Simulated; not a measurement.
**Rh: a changed input and its effect**

System: Rh (P6/mmm, 3 atoms in the cell).
Method of run A: DFT, PBE, plane waves, PAW, Ueff = 8 eV on Rh d, no spin polarisation.

Text and figures count atoms from 1; the logs count them from 0 in places.

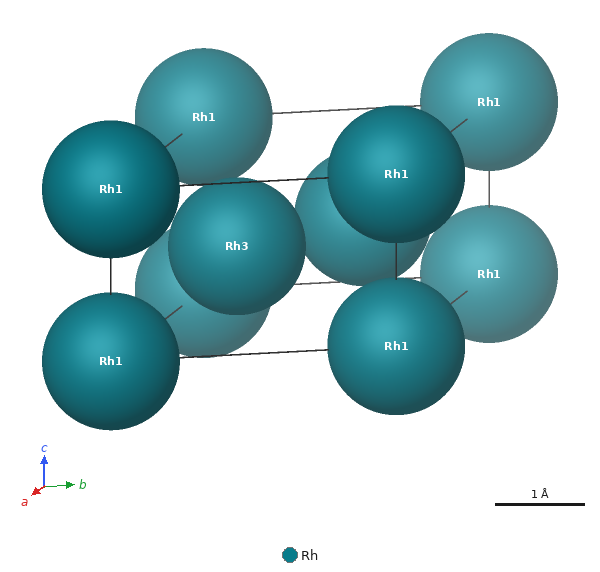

The input geometry (spheres-only view of the cell of the calculation, seen slightly off an axis; atoms are numbered from 1 in the order of the input).

Input file, run A:
```yaml
crystal:
  lattice:
    - [3.2761884674, 0.0, 0.0]
    - [-1.6380942337, 2.8372624403, 0.0]
    - [0.0, 0.0, 2.005977807]
  atoms:
    - { symbol: Rh, position: [0.0, 0.0, 0.0] }
    - { symbol: Rh, position: [0.3333333333, 0.6666666667, 0.5] }
    - { symbol: Rh, position: [0.6666666667, 0.3333333333, 0.5] }
kpoints:
  mp_grid: { grid: [8, 8, 11] }
scf:
  occupations: { method: fermi_dirac, width: 0.08 }
hamiltonian:
  xc: pbe
  pseudopotentials: { kind: paw }
  hubbard: { sites: [{ species: Rh, l: d, u_eff: 8.0 }], double_counting: amf }
output:
  forces: true
  stress: true
relax:
  f_tol: 0.005
  max_steps: 30
  cell: { stress_tol: 0.68, fix: [volume] }
```

Command:
```bash
dft run input.yaml --threads 1 --pin off --max-ram 3072MiB --backend cpu --events-out ev --progress --plain --runs-dir out
```

Hardware: 1 thread of AMD EPYC (Zen 5), 16 GiB of memory available, shared host.

Output, shortened to warnings, some set-up lines, iterations and results (run A):
```
Basis set: ecut = 420 eV, 379 PW (Γ), exchange–correlation on 48×48×30 points (8 copies of the dense FFT grid, shifted against one another)
Symmetry: 24 space group operations
k-points: 60 of 704
Initial density: superposition of atomic densities (chi_scale 0.1, normalization cell)
[...]
SCF iter   1: F=—  HF=-19154.611087 eV  |F-HF|=—  |Δ(HF+E_count)|=         —  Δρ=5.03e-2  dr2=8.63e-2  ethr=1.70e-4  ⟨swp⟩=1.6  Hψ=10721  notcnv=0
SCF iter   2: F=—  HF=-19154.926577 eV  |F-HF|=—  |Δ(HF+E_count)|=   3.15e-1  Δρ=3.31e-2  dr2=3.78e-2  ethr=1.69e-4  ⟨swp⟩=2.0  Hψ=3720  notcnv=0
SCF iter   3: F=—  HF=-19155.089024 eV  |F-HF|=—  |Δ(HF+E_count)|=   1.62e-1  Δρ=5.56e-3  dr2=8.94e-4  ethr=7.42e-5  ⟨swp⟩=2.0  Hψ=3849  notcnv=0  defer=7
SCF iter   4: F=—  HF=-19155.091710 eV  |F-HF|=—  |Δ(HF+E_count)|=   2.69e-3  Δρ=3.45e-3  dr2=1.66e-3  ethr=1.75e-6  ⟨swp⟩=2.2  Hψ=3730  notcnv=0  defer=7
SCF iter   5: F=—  HF=-19155.092038 eV  |F-HF|=—  |Δ(HF+E_count)|=   3.28e-4  Δρ=3.43e-3  dr2=2.87e-3  ethr=1.75e-6  ⟨swp⟩=3.0  Hψ=3582  notcnv=0  defer=7
[... 32 lines ...]
SCF iter   2: F=—  HF=-19155.190138 eV  |F-HF|=—  |Δ(HF+E_count)|=   4.56e-7  Δρ=6.67e-5  dr2=1.22e-7  ethr=1.33e-9  ⟨swp⟩=2.6  Hψ=3210  notcnv=0
SCF iter   3: F=—  HF=-19155.190139 eV  |F-HF|=—  |Δ(HF+E_count)|=   1.26e-7  Δρ=3.30e-5  dr2=2.44e-7  ethr=2.40e-10  ⟨swp⟩=2.7  Hψ=3713  notcnv=0
SCF iter   4: F=-19155.190138 eV  HF=-19155.190138 eV  |F-HF|=2.17e-9  |Δ(HF+E_count)|=   4.26e-8  Δρ=1.08e-5  dr2=5.00e-9  ethr=1.09e-11  ⟨swp⟩=5.0  Hψ=8887  notcnv=0
SCF 5 converged in 4 iterations: F = -19155.190138 eV  dr2 = 5.00e-9
relax step   5: F+E_penalty+E_count = -19155.19013850 eV  Δ(F+E_penalty+E_count) = -7.417e-5 eV  max|allowed force component| = 1.465e-16 eV/Å  Δτ_max = 0.0000 Å  P = …
basis re-selected at this cell: Δ(F+E_penalty+E_count) = -7.417e-5 eV, ΔP = +0.040 GPa vs the last step (what re-selecting the basis moved, of the pressure what is left beyond the Pulay correction that the steps carried, after the strain that the cell walked since its last selection, with what the …
SCF converged after 4 iterations
Free energy (F): -19155.190138 eV
Harris-Foulkes:  -19155.190138 eV  (|F-HF|=2.17e-9)
Internal energy: -19155.154477 eV  (E = F + TS)
E sigma→0 (E₀):  -19155.172308 eV
Entropy (-TS):   -0.035661 eV (-11.887 meV/atom)
Fermi energy:    56.552037 eV
--- Per-component energies (eV) ---
  E_band       = 1220.306431
  E_kinetic    = 1917.699226
  E_local      = -1758.529278  (includes V_loc(G=0)·N_el)
  E_nonlocal   = 1150.234667
  E_hartree    = 838.197450
  E_xc         = -709.489653
  E_vxc        = -895.533913  (∫ρ·V_xc dr)
  E_hubbard    = -0.227457  (on-site DFT+U / exact-exchange correction)
  E_vhub       = -0.454938  (the Hubbard potential's part of the band-sum identity)
  E_paw        = -10802.179013  (= ΣΔE_a)
  E_vpaw       = -869.507246  (= ΣTr[D̂ρ^β])
  E_aug_tail   = 0.002790  (compensation charges beyond the density's cutoff)
  E_ewald      = -9790.863210
  E_smearing   = -0.035661  (= −TS)
  E_closure    = -0.000000  (closes the sum)
  Σ components = -19155.190138   (vs F -19155.190138, Δ=0.00e0)
DFT+U double counting: amf (around mean field; hamiltonian.hubbard.double_counting)
--- Forces (eV/Å), atoms counted from 1 ---
  atom   1  Rh     0.00000000     0.00000000     0.00000000
  atom   2  Rh     0.00000000     0.00000000     0.00000000
  atom   3  Rh    -0.00000000    -0.00000000     0.00000000
  max |Σ_I F_I| component: 4.63e-18 eV/Å
--- Stress (GPa, compression-positive) ---
     1490.871540       0.000000       0.000000
        0.000000    1490.871540       0.000000
        0.000000       0.000000    1490.913241
  P = ⅓ Tr σ = 1490.8854 GPa (14908.854 kbar)
Occupation matrices written to [file]
--- Relaxed structure (4 steps of the walk, 3 accepted, 1 SCFs on fresh bases) ---
  F+E_penalty+E_count = -19155.19013850 eV   max|allowed force component| = 1.465e-16 eV/Å   (the final SCF, on the basis selected at the relaxed cell)
  cell:  # Å, volume = 18.6464 Å³
    - [3.3007941333146418, 2.4786010335608994e-36, 0.0]
    - [-1.6503970666573209, 2.858571572113119, 0.0]
[...]
```

The input of run B differs as follows (lines with − go, lines with + come):
```diff
-  hubbard: { sites: [{ species: Rh, l: d, u_eff: 8.0 }], double_counting: amf }
+  write_density: true
+  write_potential: true
+  elf: true
+  volumetric_format: npy
```

What does this change do to the results?

The total energies belong to different models, so their difference says nothing on which is more stable or more accurate. The pressure goes from 1490.89 to 1490.48 GPa. The number of SCF iterations is the same. On the same kind of shared host run B took about 0.38 times as long.

Output, shortened to warnings, some set-up lines, iterations and results (run B):
```
Basis set: ecut = 420 eV, 379 PW (Γ), exchange–correlation on 48×48×30 points (8 copies of the dense FFT grid, shifted against one another)
Symmetry: 24 space group operations
k-points: 60 of 704
Initial density: superposition of atomic densities (neutral atoms: chi_scale 0, normalization atom), corrected by the library's trained network
[...]
SCF iter   1: F=—  HF=-19184.382561 eV  |F-HF|=—  |Δ(HF+E_count)|=         —  Δρ=8.77e-1  dr2=9.13e1  ethr=1.77e-3  ⟨swp⟩=7.7  Hψ=8943  notcnv=0
SCF iter   2: F=—  HF=-19162.718004 eV  |F-HF|=—  |Δ(HF+E_count)|=    2.17e1  Δρ=4.84e-1  dr2=2.65e1  ethr=1.77e-3  ⟨swp⟩=4.2  Hψ=5755  notcnv=0  defer=16
SCF iter   3: F=—  HF=-19154.838001 eV  |F-HF|=—  |Δ(HF+E_count)|=    7.88e0  Δρ=4.84e-2  dr2=1.72e-1  ethr=1.77e-3  ⟨swp⟩=4.4  Hψ=5624  notcnv=0  defer=13
SCF iter   4: F=—  HF=-19154.939044 eV  |F-HF|=—  |Δ(HF+E_count)|=   1.01e-1  Δρ=1.77e-2  dr2=2.82e-2  ethr=3.37e-4  ⟨swp⟩=2.8  Hψ=4146  notcnv=0  defer=13
SCF iter   5: F=—  HF=-19154.933866 eV  |F-HF|=—  |Δ(HF+E_count)|=   5.18e-3  Δρ=2.56e-3  dr2=7.79e-4  ethr=5.53e-5  ⟨swp⟩=2.0  Hψ=3389  notcnv=0  defer=13
[... 32 lines ...]
SCF iter   4: F=-19155.042043 eV  HF=-19155.042043 eV  |F-HF|=1.24e-10  |Δ(HF+E_count)|=   3.55e-9  Δρ=1.68e-6  dr2=2.14e-10  ethr=5.70e-12  ⟨swp⟩=2.5  Hψ=3217  notcnv=0
SCF iter   5: F=-19155.042043 eV  HF=-19155.042043 eV  |F-HF|=7.28e-12  |Δ(HF+E_count)|=  2.91e-11  Δρ=3.50e-7  dr2=3.52e-12  ethr=1.00e-12  ⟨swp⟩=2.7  Hψ=3092  notcnv=0
SCF iter   6: F=-19155.042043 eV  HF=-19155.042043 eV  |F-HF|=3.64e-12  |Δ(HF+E_count)|=    0.00e0  Δρ=6.44e-8  dr2=1.41e-13  ethr=1.00e-12  ⟨swp⟩=6.0  Hψ=8786  notcnv=0
SCF 5 converged in 6 iterations: F = -19155.042043 eV  dr2 = 1.41e-13
relax step   5: F+E_penalty+E_count = -19155.04204287 eV  Δ(F+E_penalty+E_count) = -1.386e-4 eV  max|allowed force component| = 1.850e-17 eV/Å  Δτ_max = 0.0000 Å  P = …
basis re-selected at this cell: Δ(F+E_penalty+E_count) = -1.386e-4 eV, ΔP = +0.045 GPa vs the last step (what re-selecting the basis moved, of the pressure what is left beyond the Pulay correction that the steps carried, after the strain that the cell walked since its last selection, with what the …
SCF converged after 6 iterations
Free energy (F): -19155.042043 eV
Harris-Foulkes:  -19155.042043 eV  (|F-HF|=3.64e-12)
Internal energy: -19155.012316 eV  (E = F + TS)
E sigma→0 (E₀):  -19155.027179 eV
Entropy (-TS):   -0.029727 eV (-9.909 meV/atom)
Fermi energy:    56.643059 eV
--- Per-component energies (eV) ---
  E_band       = 1220.347606
  E_kinetic    = 1917.679106
  E_local      = -1757.593002  (includes V_loc(G=0)·N_el)
  E_nonlocal   = 1149.546341
  E_hartree    = 837.703815
  E_xc         = -709.577354
  E_vxc        = -895.650994  (∫ρ·V_xc dr)
  E_paw        = -10801.870899  (= ΣΔE_a)
  E_vpaw       = -869.044268  (= ΣTr[D̂ρ^β])
  E_aug_tail   = 0.002797  (compensation charges beyond the density's cutoff)
  E_ewald      = -9790.903118
  E_smearing   = -0.029727  (= −TS)
  E_closure    = 0.000000  (closes the sum)
  Σ components = -19155.042043   (vs F -19155.042043, Δ=0.00e0)
--- Forces (eV/Å), atoms counted from 1 ---
  atom   1  Rh    -0.00000000    -0.00000000     0.00000000
  atom   2  Rh     0.00000000     0.00000000     0.00000000
  atom   3  Rh     0.00000000    -0.00000000     0.00000000
  max |Σ_I F_I| component: 1.85e-17 eV/Å
--- Stress (GPa, compression-positive) ---
     1490.535481       0.000000       0.000000
        0.000000    1490.535481       0.000000
        0.000000       0.000000    1490.363413
  P = ⅓ Tr σ = 1490.4781 GPa (14904.781 kbar)
--- Relaxed structure (4 steps of the walk, 4 accepted, 1 SCFs on fresh bases) ---
  F+E_penalty+E_count = -19155.04204287 eV   max|allowed force component| = 1.850e-17 eV/Å   (the final SCF, on the basis selected at the relaxed cell)
  cell:  # Å, volume = 18.6464 Å³
    - [3.3026147338214495, 4.957202067121799e-36, 0.0]
    - [-1.6513073669107248, 2.860148258402157, 0.0]
    - [0.0, 0.0, 1.9740040992927048]
  atoms:
    - { symbol: Rh, position: [-2.3218685426833874e-36, -1.4288947500518819e-36, 0.0] }
    - { symbol: Rh, position: [0.3333333333333333, 0.6666666666666666, 0.49999999999999994] }
[...]
```

The two runs side by side:

```tsv
quantity	run A	run B
outcome	converged	converged
free energy per atom (eV)	−6385.0634	−6385.0140
energy per atom, smearing taken to zero (eV)	−6385.0574	−6385.0091
pressure (GPa)	1490.89	1490.48
largest force (eV/Å)	0.000	0.000
SCF iterations	32	32
irreducible k-points	60	60
wall time (shared host)	9.9 s	3.7 s
```

For run A: The cell is under a pressure of 1491 GPa at this level, so it is not at its volume of zero pressure. For run B: The cell is under a pressure of 1490 GPa at this level, so it is not at its volume of zero pressure.
